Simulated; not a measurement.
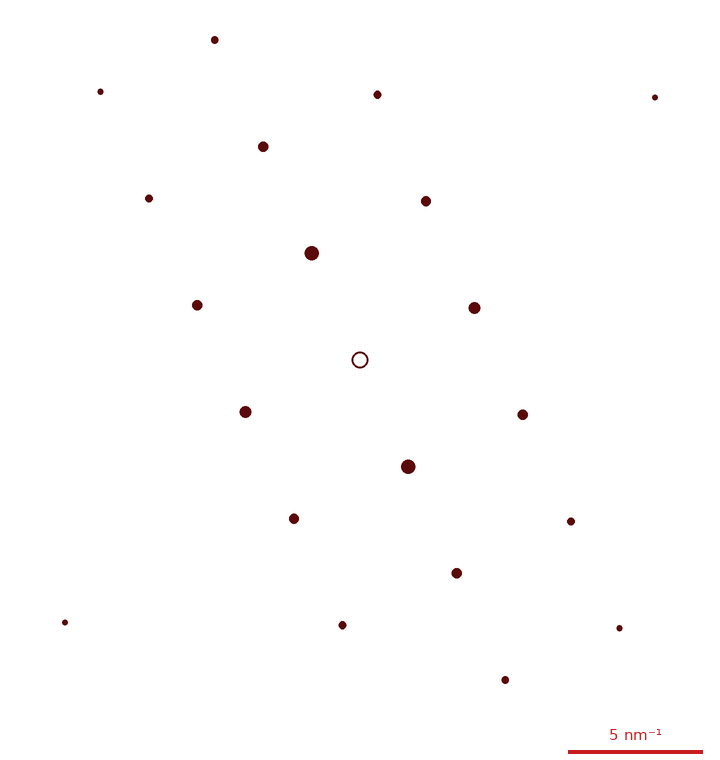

Kinematic zone-axis pattern, calculated for 200 keV electrons with B = 0.8 Å².

Phase: Cu, space group I4_1/amd (No. 141), a = 4.55 Å, c = 2.40 Å. Structure: coordinates from a relaxation with DFT PBEsol, scalar-relativistic, plane waves, PAW; the starting structure was generated, so it need not be a known form of this composition.

```
Cu
1.0
     4.55359    0.00000    0.00000
     0.00000    4.55359    0.00000
     0.00000    0.00000    2.39984
Cu
4
Direct
  0.00000 0.00000 0.00000
  0.00000 0.50000 0.25000
  0.50000 0.50000 0.50000
  0.50000 0.00000 0.75000
```

> Measure the pattern against the scale bar and name the zone.

The spots form a rectangular net whose two shortest vectors correspond to d = 2.28 Å and 2.12 Å, 90.0° apart. They index as 0 2 0 and 1 0 -1, so the zone axis is ±[101] (or an equivalent direction of <101>).

> Which reflections of this zone are missing, and why?

The lattice centring (I) removes all reflections that break h + k + l = 2n; a glide plane extinguishes reflections such as 2 -2 -2, 2 2 -2; reflections such as 2 0 -2, 2 -4 -2, 2 4 -2 are allowed by the space group but vanish because the atoms sit on special positions. In a thicker crystal double diffraction can put intensity into those places emptied by glide planes or screw axes that lie on the net of the visible spots, but never into those emptied by centring.

> List the strongest reflections.

Strongest reflections with d > 0.80 Å, one of each family (|F|² from tabulated Gaussian fits of the electron scattering factors, times a small damping for the curvature of the Ewald sphere):

| hkl | d (Å) | I (strongest = 100) |
| --- | --- | --- |
| 0 2 0 | 2.277 | 100 |
| 1 0 -1 | 2.123 | 45 |
| 1 2 -1 | 1.553 | 25 |
| 0 4 0 | 1.138 | 24 |
| 1 4 -1 | 1.003 | 8 |

The PBEsol cell relaxation behind this (2 atoms in its input) took 2.7 min of wall time on one thread (processor not recorded). The program was a development build.
